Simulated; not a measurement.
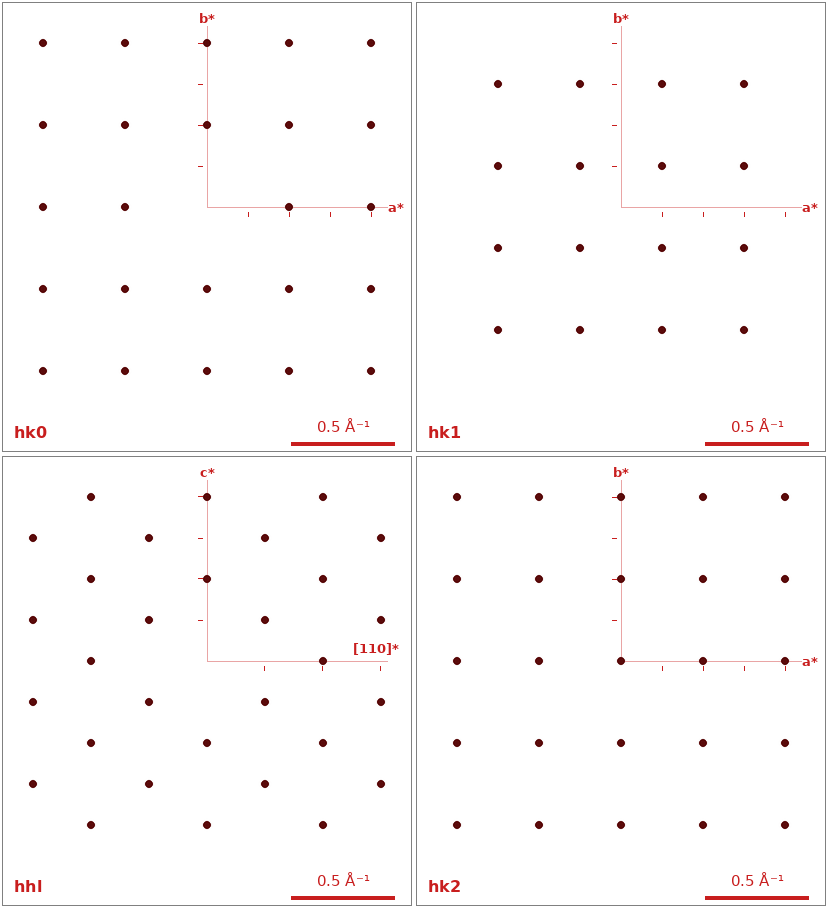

Four undistorted layers of reciprocal space, calculated for a single crystal (neutrons, kinematic |F|², B = 0.5 Å²). Tick marks count the reciprocal lattice steps of the conventional cell along each axis.

The compound is Ho. Structure: the input geometry of an electronic-structure calculation (not necessarily at equilibrium); the starting structure was generated, so it need not be a known form of this composition.

Read the reciprocal cell and give the direct cell.

a* = 0.200, b* = 0.200, c* = 0.200 Å⁻¹; the cell is cubic with a = 5.00 Å.

List the systematic absences.

Reflections are present only under these conditions. hkl: h + k = 2n, h + l = 2n; hk0: h = 2n, k = 2n; hhl: h + l = 2n; h00: h = 2n. The lattice is face-centred (F).

Which space groups fit?

The intensities have Laue symmetry m-3m (the hk0 layer shows 4mm, hk1 shows 4mm). With these conditions the candidates are F432 (No. 209), F-43m (No. 216), Fm-3m (No. 225). Diffraction geometry alone does not choose among them; the structure has Fm-3m.

The PBE+U single point behind this took 2 s (wall time) on 4 threads (processor not recorded). The program was a development build.
